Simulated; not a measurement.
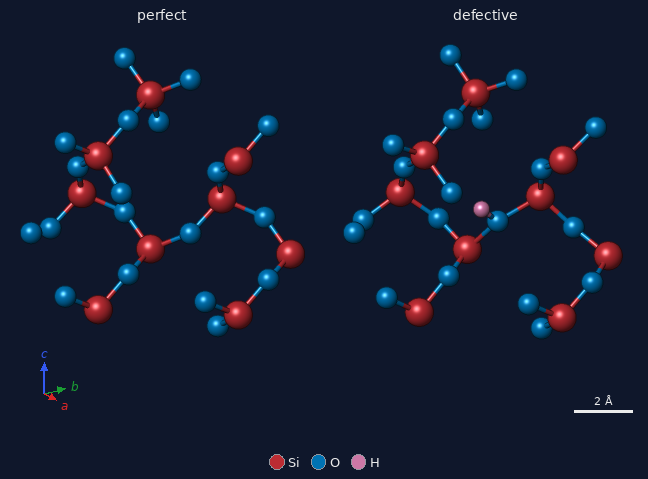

Left: perfect SiO₂. Right: the same region with one point defect, after relaxing the atoms in a supercell of 72 sites. The picture is a ball-and-stick view of the atoms within 5.4 Å of one point, in a slice 4.2 Å thick across the line of sight, seen slightly off an axis.

Method: DFT, PBEsol, PAW, plane waves. Set-up: plane-wave cutoff 420 eV; k-point mesh 1 × 1 × 1; mesh shifted by (0.25, 0.25, 0.25); no spin polarisation. Fermi-Dirac smearing of 0.01 eV. A uniform background neutralises the charged cell. The axes drawn are those of the host's conventional cell.

What kind of defect was made?

Answer. An extra hydrogen atom is put between the host's atoms (an interstitial).

The charge state of the cell is +1.

What does the relaxation do around it?

Answer. The H atom starts at a place that has, in the undisturbed host, about 7 O at 2.28 to 2.74 Å, 2 Si at 2.47 to 2.48 Å around it and ends with 1 O at 1.05 Å. Of the host's atoms, an oxygen atom moves furthest from its site, by 0.78 Å. The H atom itself moves about 1.31 Å from where it was put, the exact value depending on how a shift of the host is counted.

Limits of the set-up: the cell is charged, on a uniform background, and energies carry no finite-size correction.

Cost: the run behind this (73 atoms in its input, 3 SCF iterations) needed 20 s (wall time) on one NVIDIA GB300 GPU, with 8 threads of Arm Neoverse V2. The machine was shared with other jobs. The program was a development build.
